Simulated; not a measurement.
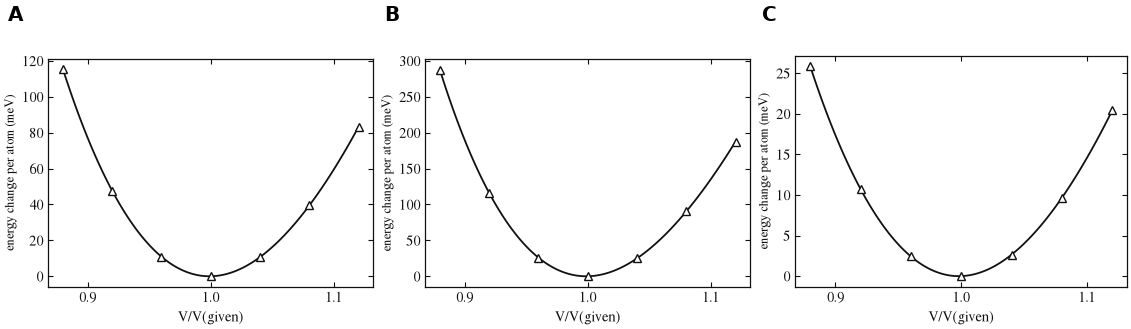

Each panel shows the energy change per atom against V/V(given) for one of these solids: Ba, P6_3/mmc (No. 194), 67.7 Å³/atom; Os, Im-3m (No. 229), 14.9 Å³/atom; Zr, P6/mmm (No. 191), 23.5 Å³/atom.

How it was computed, with an electronic-structure code: plane-wave DFT, scalar-relativistic PAW made under PBE with cores redone for the functional, no dispersion; the given relaxed cell is scaled uniformly, energy at zero smearing counts from the unscaled cell, pressure at the given Fermi-Dirac smearing is positive in compression. Level: revPBE, no spin polarisation.

Which panel belongs to which solid?

A is Zr (energy change per atom from 0 meV to 115 meV, V0 23.5 Å³/atom, B0 92 GPa); B is Os (energy change per atom from 0 meV to 288 meV, V0 14.89 Å³/atom, B0 342 GPa); C is Ba (energy change per atom from 0.00 meV to 25.87 meV, V0 67.55 Å³/atom, B0 7.52 GPa).

Timing: 21 timed runs behind this (revPBE equation of state) took 1.8 to 3.4 s of wall time each (median 2.4 s), on 2 threads of Arm Neoverse V1 (where recorded). Some hosts were shared, and the program was a development build.
